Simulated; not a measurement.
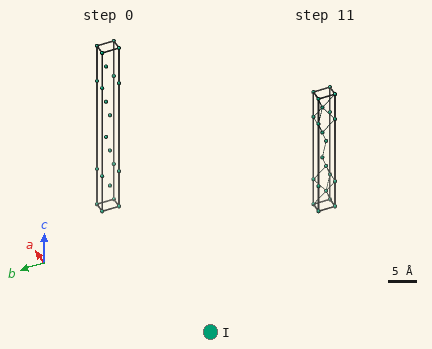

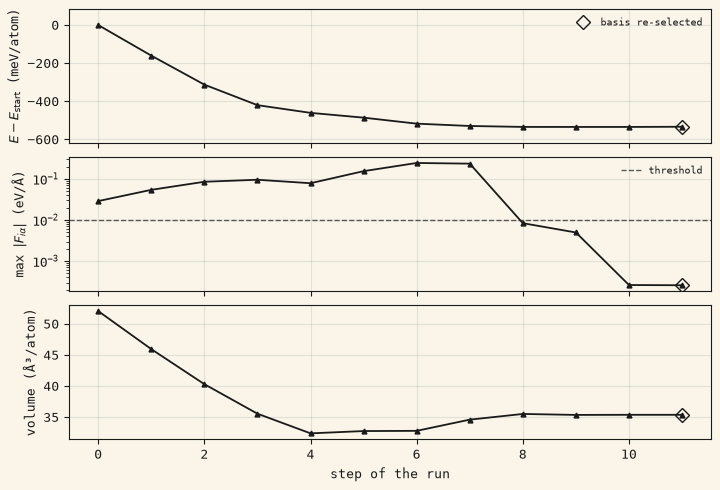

First and last geometry of a relaxation of solid I (built on the samarium (9R)_166 type), with the history of the run. A ball-and-stick model of the conventional cell (3 times the calculation's cell), seen from a free direction. Lengths and directions refer to the drawn axes.

Case: samarium (9R) type (R-3m, No. 166).

All numbers below come from DFT PBEsol, scalar-relativistic, plane waves, PAW.

Input
```yaml
crystal:
  lattice:
    - [2.1051080089, 1.2153846756, 10.1738549166]
    - [-2.1051080089, 1.2153846756, 10.1738549166]
    - [0.0, -2.4307693513, 10.1738549166]
  atoms:
    - { symbol: I, position: [0.0, 0.0, 0.0] }
    - { symbol: I, position: [0.22222, 0.22222, 0.22222] }
    - { symbol: I, position: [0.77778, 0.77778, 0.77778] }
basis:
  ecutwfc: 420
kpoints:
  mp_grid: { grid: [12, 12, 12] }
hamiltonian:
  xc: pbesol
scf:
  occupations: { method: gaussian, width: 0.1 }
output:
  forces: true
  stress: true
  eigenvalues: true
relax:
  adjacent_minimum: "off"
  f_tol: 0.01
  max_steps: 80
  cell: { stress_tol: 0.05 }
```

Question: What do the curves and the structures tell?

Answer: It converged. The atoms keep their places relative to the cell (all moves are under 0.005 Å). The volume changes by −32.0 %, with a = b 4.210 → 4.123 Å (−2.1 %), c 30.522 → 21.632 Å (−29.1 %). Some distances before and after: I1–I2 4.173 → 3.382 Å. The space group stays R-3m (No. 166). After 10 accepted moves (11 points after the start) the energy has fallen by 533 meV per atom. Largest force component: 0.029 eV/Å at the start, 0.00026 eV/Å at the end. Pressure: −3.95 GPa at the start and −0.02 GPa at the end. At 1 point the geometry stayed and the basis and grid were re-selected for the new cell (energy shift of 1.0 meV per atom at most each time).

| step | E − E(0), meV/atom | largest force component, eV/Å | pressure, GPa | volume, Å³/atom | note |
| --- | --- | --- | --- | --- | --- |
| 0 | 0.00 | 0.0290 | -3.95 | 52.060 |  |
| 1 | -160.40 | 0.0545 | -4.31 | 45.943 |  |
| 2 | -312.47 | 0.0857 | -4.00 | 40.305 |  |
| 3 | -420.10 | 0.0959 | -2.48 | 35.560 |  |
| 4 | -460.48 | 0.0790 | 0.17 | 32.399 |  |
| 5 | -485.64 | 0.1554 | 0.15 | 32.770 |  |
| 6 | -517.07 | 0.2459 | 1.29 | 32.802 |  |
| 7 | -529.33 | 0.2368 | 0.94 | 34.605 |  |
| 8 | -534.18 | 0.0084 | -0.19 | 35.520 |  |
| 9 | -534.35 | 0.0050 | 0.04 | 35.364 |  |
| 10 | -534.36 | 0.0003 | 0.00 | 35.382 |  |
| 11 | -533.36 | 0.0003 | -0.02 | 35.382 | same geometry, new basis |

Limits of the set-up: an odd number of electrons was run without spin polarisation, which fails if the electron would localise.

Time and hardware: the PBEsol cell relaxation behind this (3 atoms in its input) took 9.4 min of wall time on one thread (processor not recorded). The program was a development build.
